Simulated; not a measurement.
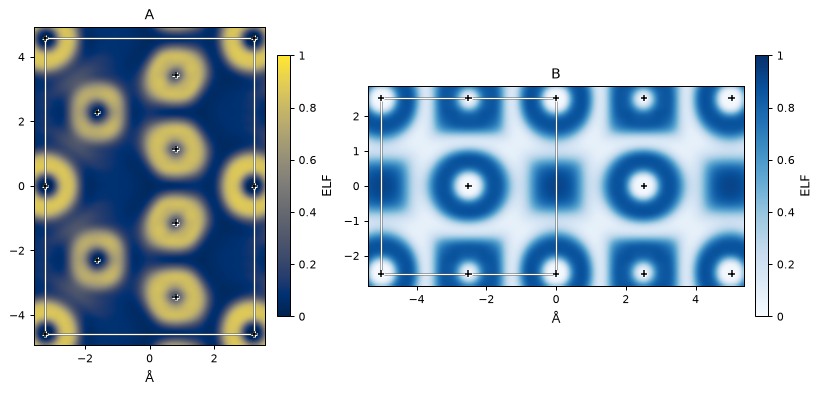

The electron localisation function of 2 systems, each on a plane through atoms (crosses mark nuclei in the plane).

Computed with DFT PBE, scalar-relativistic, plane waves, PAW; 4f electrons in the core of a trivalent norm-conserving potential.

System 1: TbTaO$_{4}$, the (011) plane of the conventional cell. Space group F-43m; a structure generated by program, which may or may not match a known phase; no Hubbard U on the f states and no spin–orbit coupling; spin-polarised.

```
Tb Ta O
1.0
     6.47714    0.00000    0.00000
     0.00000    0.00000   -6.47714
     0.00000    6.47714    0.00000
Tb Ta O
4 4 16
Direct
  0.75000 0.75000 0.25000
  0.25000 0.75000 0.75000
  0.25000 0.25000 0.25000
  0.75000 0.25000 0.75000
  0.50000 0.50000 0.00000
  0.00000 0.50000 0.50000
  0.00000 0.00000 0.00000
  0.50000 0.00000 0.50000
  0.12575 0.62575 0.12575
  0.62575 0.62575 0.62575
  0.62575 0.12575 0.12575
  0.12575 0.12575 0.62575
  0.12575 0.87425 0.37425
  0.62575 0.87425 0.87425
  0.62575 0.37425 0.37425
  0.12575 0.37425 0.87425
  0.37425 0.87425 0.12575
  0.87425 0.87425 0.62575
  0.87425 0.37425 0.12575
  0.37425 0.37425 0.62575
  0.37425 0.62575 0.37425
  0.87425 0.62575 0.87425
  0.87425 0.12575 0.37425
  0.37425 0.12575 0.87425
```

System 2: NdN, the (001) plane of the conventional cell. Space group Pm-3m; a structure generated by program, which may or may not match a known phase; computed without spin polarisation; no Hubbard U on the f states and no spin–orbit coupling.

Which map belongs to which system?

Panel A is system 1, TbTaO$_{4}$: the plane holds Tb, Ta and O. Ta–O (2.68 Å): the ELF is about 0.15 at the midpoint: no localised pair shows between them. Panel B is system 2, NdN: the plane holds Nd and N. Nd–N (2.52 Å): the ELF peaks at about 0.85 in the valence shell of N, 0.7 Å from its nucleus, and drops to about 0.15 between the two atoms; no localised pair shows between them.

Time and hardware: of two timed runs behind this (PBE cell relaxation; inputs of 6 atoms), the shorter needed 3.3 min of wall time and the longer 10 min, on one thread of Intel Xeon at 2.5 GHz (Skylake/Cascade Lake). Launch command: `dft run input.yaml --threads 1 --pin off --max-ram 2560MiB --backend cpu --events-out ev --progress --plain --runs-dir out`. The hosts were shared, and the program was a development build.
